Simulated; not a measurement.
System: rocksalt LiF, space group Fm-3m (No. 225), 2 atoms in the primitive cell, relaxed with r2SCAN; unstrained, cubic a = 3.990 Å. The cell is strained biaxially in the xy plane; the length along z is relaxed again with r2SCAN. Points keep the names of the unstrained cell; those that the strain makes unlike carry their directions on the cubic axes x, y, z. PBE, built-in PAW set, no spin polarisation, no spin-orbit coupling, 10×10×10 k mesh, 420 eV cutoff.

At 0 % the lowest conduction levels at the points plotted lie 9.35 eV (Γ), 10.95 eV (L), 15.09 eV (X [001]) and 15.09 eV (X [100]/[010]) above the valence top at Γ.

> How does each level move from −5.97 % to +4 %?

Γ falls by 1.10 eV, L falls by 0.65 eV, X [001] rises by 0.87 eV and X [100]/[010] falls by 2.34 eV. Unstrained, the X points are equivalent. At −5.97 % the lowest conduction level is 14.47 eV at X [001] and 16.52 eV at X [100]/[010] above the valence top, a splitting of 2.05 eV, or 343 meV for each 1 % of strain on average. There the second empty level at X [100]/[010] has come within 0.01 eV of the first, so the two cross near this strain. The lowest is the one at Γ, over the whole range, so among these points the gap stays direct.

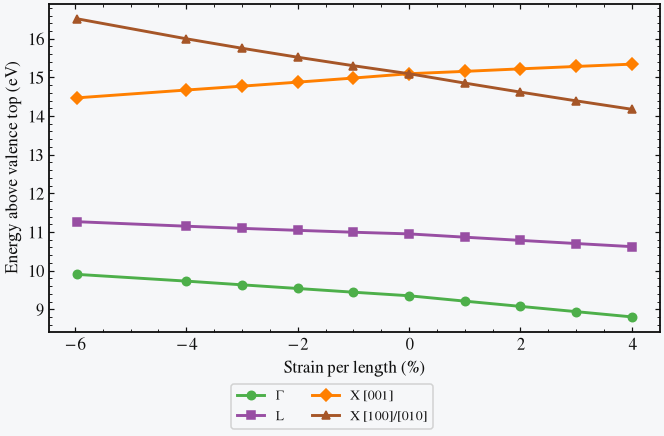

Lowest conduction level at each named k point, counted from the valence-band top at Γ.

```csv
strain,Γ (eV),L (eV),X [001] (eV),X [100]/[010] (eV)
−5.97 %,9.90,11.27,14.47,16.52
−4 %,9.73,11.15,14.67,16.00
−3 %,9.63,11.09,14.77,15.75
−2 %,9.54,11.04,14.88,15.52
−1 %,9.44,10.99,14.98,15.30
0 %,9.35,10.95,15.09,15.09
+1 %,9.21,10.87,15.16,14.85
+2 %,9.07,10.78,15.22,14.62
+3 %,8.94,10.70,15.28,14.39
+4 %,8.80,10.62,15.34,14.18
```

The strain splits the threefold valence top at Γ, and levels count from its highest part. LDA, GGA and most meta-GGA functionals understate gaps.

Timing: 10 timed runs behind this (PBE single point; inputs of 2 atoms) took 0.39 to 0.88 s of wall time each (median 0.71 s), on 2 to 4 threads of AMD EPYC 7R13 (Zen 3) or Arm Neoverse V1 (where recorded). Launch command of the longest: `dft run input.yaml --threads 4 --pin off --max-ram 4608MiB --backend cpu --events-out ev --progress --plain --runs-dir out`. Some hosts were shared with other jobs. The program was a development build.
